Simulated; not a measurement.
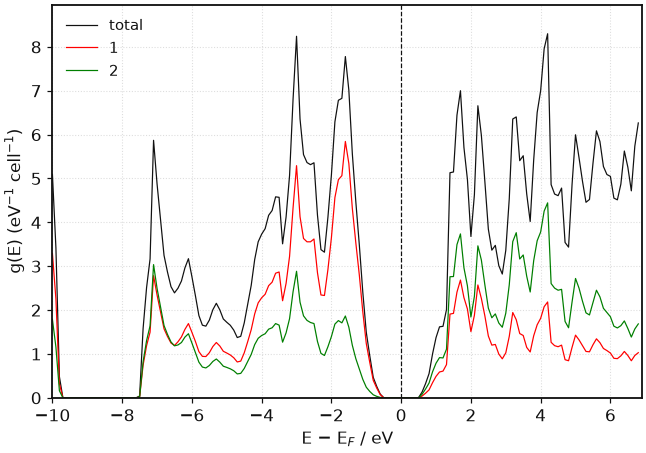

Density of states. Energies are counted from the Fermi level. The partial curves are projected on Löwdin-orthogonalised atomic shells.

System: GaP, space group Pnma, 8 atoms in the cell; a = 7.51 Å, b = 3.94 Å, c = 6.61 Å, α = 90.00°, β = 90.00°, γ = 90.00°.

Computed with an electronic-structure code: DFT PBE, scalar-relativistic, plane waves, PAW, no spin polarisation, 4×8×4 k mesh, 420 eV cutoff, Gaussian smearing of 0.02 eV.

**Assign each number in the legend. The candidates: Ga, P.**

1 is P; 2 is Ga.

**Metal or insulator, going by the density of states?**

There is a gap; over the k points computed it is 1.02 eV.

The structure is an invented one, so it need not be a known or stable phase.

Timing: the PBE single point behind this (8 atoms in its input) needed 3.6 min on one thread of Arm Neoverse V2, with a peak memory of 1.1 GiB. The host was shared with other jobs. The program was a development build.
